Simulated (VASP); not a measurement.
Input of the run:

INCAR:
```
ENCUT = 500.000000
ENCUTGW = 120.000000
SIGMA = 0.010000
EDIFF = 1.00e-07
ALGO = EVGW0
GGA = PE
PREC = Accurate
PRECFOCK = Fast
ISMEAR = 0
ISTART = 1
NBANDS = 73
NELM = 120
NOMEGA = 64
NBANDSGW = 12
LASPH = .TRUE.
LCHARG = .FALSE.
LWAVE = .FALSE.
LREAL = .FALSE.
NELMGW = 1
ENCUTGWSOFT = 120
```

KPOINTS:
```
KPOINTS created by Atomic Simulation Environment
0
Gamma
6 6 6
0 0 0
```

POSCAR:
```
B  P
 1.0000000000000000
     0.0000000000000000    2.2683156661148307    2.2683156661148307
     2.2683156661148307    0.0000000000000000    2.2683156661148307
     2.2683156661148307    2.2683156661148307    0.0000000000000000
 B   P
   1   1
Cartesian
  0.0000000000000000 -0.0000000000000000 -0.0000000000000000
  1.1341578330574154  1.1341578330574154  1.1341578330574154
```

System: BP, space group F-43m, 2 atoms in the cell, zincblende type.

Level of theory: G0W0 on PBE, plane waves, PAW, 6×6×6 k mesh, 500 eV cutoff, Gaussian smearing of 0.01 eV; code VASP.

What do the quasiparticle corrections do to the gap?

The gap on the mesh goes from 1.33 eV in PBE to 1.95 eV, an opening of 0.62 eV. The valence top moves by −0.42 eV and the conduction bottom by +0.20 eV. A rigid shift does only roughly: within 3 eV of the edges the corrections spread by 0.1 eV among the filled and 0.3 eV among the empty levels. Z is 0.79 at the valence top and 0.80 at the conduction bottom.

These values hold for 69 empty bands and a screening cutoff of 120 eV on this mesh, not for the basis limit.

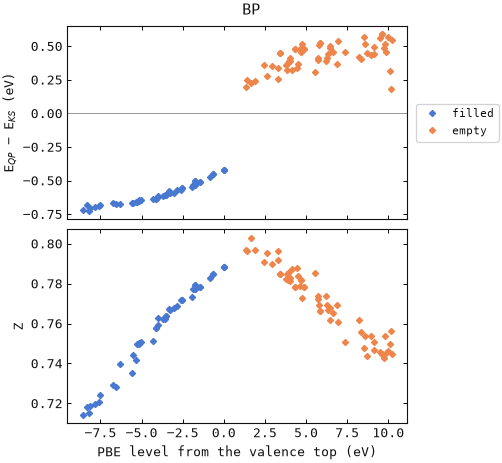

Quasiparticle corrections against the Kohn-Sham levels, at the k points for which they were computed, with the renormalisation factor Z below.
